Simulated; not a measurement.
# RbVCl3: what the fields show

Input file:

```
crystal:
  lattice:
    - [5.0251470771, 0.0, 0.0]
    - [0.0, 5.0251470771, 0.0]
    - [0.0, 0.0, 5.0251470771]
  atoms:
    - { symbol: Rb, position: [0.0, 0.0, 0.0] }
    - { symbol: V, position: [0.5, 0.5, 0.5], spin: 4.5 }
    - { symbol: Cl, position: [0.5, 0.5, 0.0] }
    - { symbol: Cl, position: [0.5, 0.0, 0.5] }
    - { symbol: Cl, position: [0.0, 0.5, 0.5] }
basis:
  ecutwfc: 420
kpoints:
  mp_grid: { grid: [8, 8, 8] }
hamiltonian:
  xc: pbe
scf:
  occupations: { method: gaussian, width: 0.02 }
output:
  forces: true
  stress: true
  eigenvalues: true
  populations: true
  write_density: true
  write_potential: true
  elf: true
  volumetric_format: npy
magnetization:
  spin_polarized: true
```

Command:

```sh
dft run input.yaml --threads 1 --pin off --max-ram 2560MiB --backend cpu --events-out ev --progress --plain --runs-dir out
```

Below, planes, directions and counts refer to the conventional cell (a = 5.03 Å, b = 5.03 Å, c = 5.03 Å, α = 90.00°, β = 90.00°, γ = 90.00°).

Space group Pm-3m; started from the cubic perovskite prototype, which need not be the ambient phase; spin-polarised.

Level of theory: DFT PBE, scalar-relativistic, plane waves, PAW.

Core electrons are frozen (PAW), and the valence fields are smoothed inside the atomic spheres.

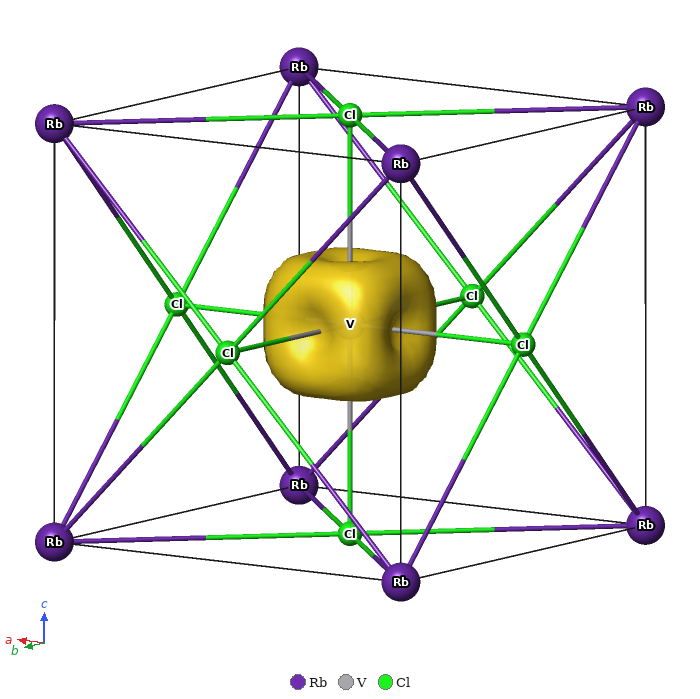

Figure 1. Isosurface of the spin density (up minus down) at +0.15 e/Å³ (yellow), seen at an oblique angle. Sticks mark near contacts.

> Where is the spin, and how is it ordered?

The spin density sits on V: +2.5 μB in one cell of 5 atoms: parallel moments, as they must be, since the calculation's own cell holds one magnetic site. The cell of the calculation (5 atoms) carries 3.0 μB of net spin moment.

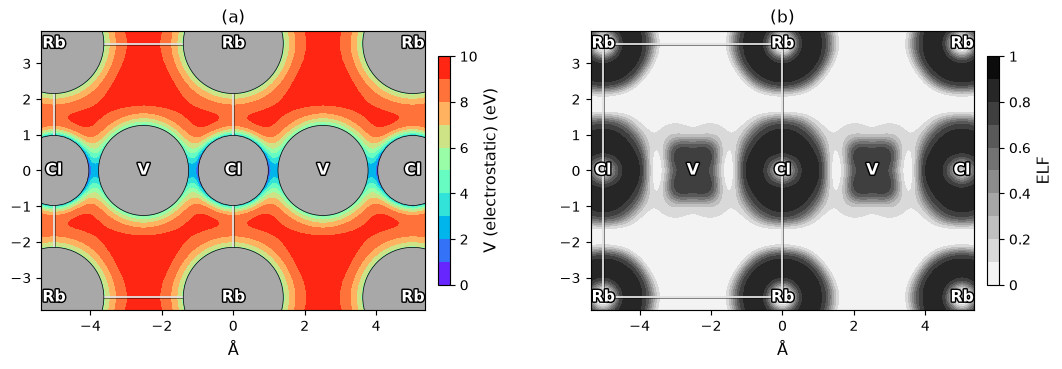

Figure 2. (a) electrostatic potential energy of an electron; (b) ELF on the (011) plane of the conventional cell. Grey discs cover the atomic cores in the potential map.

> Interpret the plot.

- Atoms in the plane: Rb, V and Cl.
- V–Cl (2.51 Å): the ELF peaks at about 0.85 in the valence shell of Cl, 0.7 Å from its nucleus, and is about 0.35 at the midpoint.
- Rb–Cl (3.55 Å): the ELF is about 0 at the midpoint (a closed-shell, largely ionic contact).
- The features right at Rb and V lie inside the PAW spheres, where the map follows smoothed inner orbitals and isn't to be read closely.
- Outside the cores the potential energy rises away from the atoms and is highest about 1.9 Å from the nearest atoms; its zero is arbitrary.

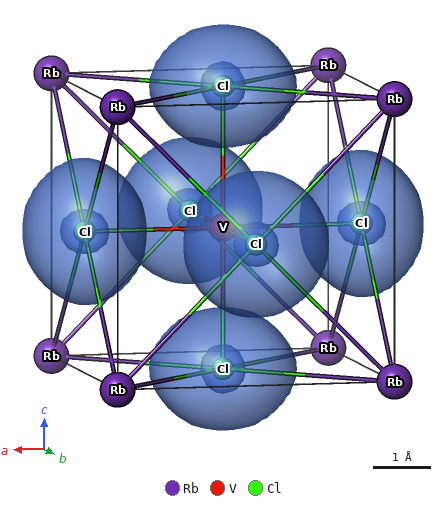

Figure 3. Isosurface of the electron localisation function at 0.7 (blue), seen at an oblique angle. Core shells and regions of very low density are left out. Sticks mark near contacts.

> Identify the bonds, lone pairs and shells in this picture.

The surface consists of three regions wrapped around Cl (the valence shell of each), counted in one cell of 5 atoms. Regions shared between cells count once.

> Does the calculation make it a metal, or give it a gap?

It is gapped, with a Kohn–Sham gap of 0.33 eV on the k-point mesh, an upper bound to the gap of this method.

Timing: the PBE single point behind this (5 atoms in its input) took 27 s (wall time) on one thread of Arm Neoverse V1, with a peak memory of 0.5 GiB. The host was shared with other jobs. The program was a development build.
